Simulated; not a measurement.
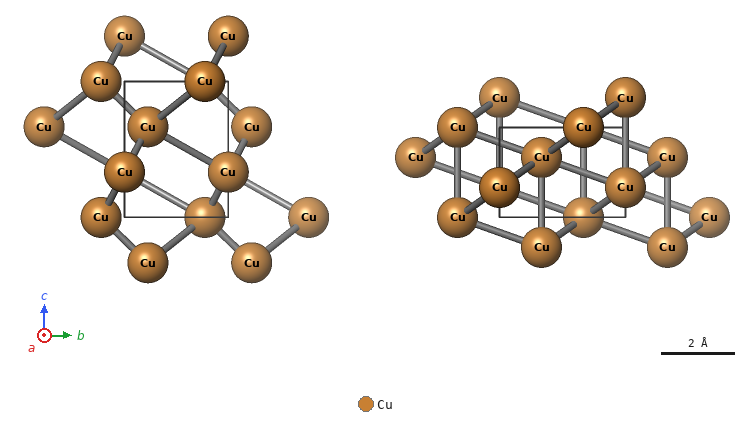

Two geometries of a crystal of Cu (built on the trigonal selenium_152 type) (coarse preliminary run), drawn at one scale. One is the start of a relaxation, the other its converged end. The picture is a ball-and-stick view of the cell of the calculation, seen along the a axis.

All numbers below come from DFT PBEsol, scalar-relativistic, plane waves, PAW. Settings: plane-wave cutoff 420 eV; k-point mesh 6 × 6 × 6; occupations gaussian; smearing width 0.1 eV; no spin polarisation; cell and atoms relaxed; force threshold 0.04 eV/Å; at most 70 steps.

Q: Which of the two is the end point?

A: The right one is the relaxed one. Case: trigonal selenium type (P3_121, No. 152). The largest moves relative to the cell, 0.43 Å, are those of Cu atoms. Cell: a = b 3.291 → 3.995 Å (+21.4 %), c 3.734 → 2.470 Å (−33.8 %). Volume −2.5 %. Some distances before and after: Cu–Cu 3.734 → 2.470 Å, Cu–Cu 1.789 → 2.449 Å, Cu–Cu 2.590 → 2.449 Å. Bond angles that change, for instance: Cu–Cu–Cu 103.1° → 70.7°, Cu–Cu–Cu 78.9° → 109.3°, Cu–Cu–Cu 99.0° → 70.7°. The space group (tolerance 0.01 Å) goes from P3_121 (No. 152) to R-3m (No. 166). Over 15 accepted moves (18 points after the start) the energy falls by 2537 meV per atom. The largest force component goes from 15 to under 0.0001 eV/Å. Pressure: 84.84 GPa at the start and −0.03 GPa at the end. The line search rejected the trial step at point 9 of the run, counted from 0. At 2 points the geometry stayed and the basis and grid were re-selected for the new cell (energy shift of 48.5 meV per atom at most each time).

The PBEsol cell relaxation behind this (3 atoms in its input) took 3.8 min (wall time) on one thread (processor not recorded). The program was a development build.
